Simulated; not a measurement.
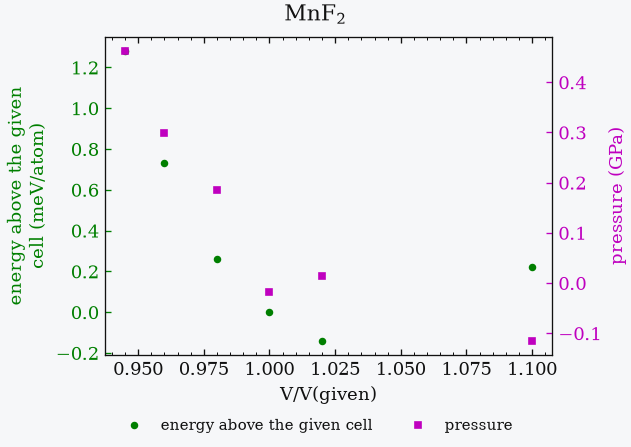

The figure shows the energy above the given cell and pressure against V/V(given) for MnF₂, space group P-3m1 (No. 164) (cell built by us, not taken from a database).

The given structure:
```cif
data_structure
_symmetry_space_group_name_H-M 'P 1'
_symmetry_Int_Tables_number 1
_cell_length_a 3.3743
_cell_length_b 3.3743
_cell_length_c 4.9576
_cell_angle_alpha 90.000
_cell_angle_beta 90.000
_cell_angle_gamma 120.000
_cell_volume 48.88
loop_
_atom_site_label
_atom_site_type_symbol
_atom_site_fract_x
_atom_site_fract_y
_atom_site_fract_z
_atom_site_occupancy
Mn1 Mn 0.00000 0.00000 0.00000 1
F1 F 0.33333 0.66667 0.19426 1
F2 F 0.66667 0.33333 0.80574 1
```

Calculation: plane-wave density functional theory, PAW datasets, Gaussian smearing 0.05 eV: equation of state, the given cell scaled in volume with shape and atoms relaxed at each volume (as far as symmetry leaves them free). Level: PBE+U, collinear spin. Hubbard U_eff: Mn 3.9 eV. The state reached is ferromagnetic.

```tsv
setting	value
PAW set	soft_2
wave cutoff	420 eV
k mesh	8×8×6
symmetry use	detected
```

V(given) is 16.29 Å³/atom.

The points at V/V(given) 1.040 and 1.070 are left out of the plot. What values does the calculation give there?

```json
{"V/V(given)": "1.040", "energy above the given cell (meV/atom)": "-0.18", "pressure (GPa)": "-0.051"}
{"V/V(given)": "1.070", "energy above the given cell (meV/atom)": "-0.05", "pressure (GPa)": "-0.093"}
```

Keep in mind: no dispersion term, layers or molecules are underbound; no fit given, since scatter or the place of the minimum failed its tests; not tested for a lower state; state of the open shells carried from another run.

Time and hardware: 8 of the runs behind this (inputs of 3 atoms) took 16 to 32 s of wall time each (median 27 s), on 2 threads of Arm Neoverse V1. Launch command: `dft run input.yaml --threads 2 --pin off --max-ram 2662MiB --backend cpu --events-out ev --progress --plain --runs-dir out`. The hosts were shared, so the times are rough. The program was a development build.
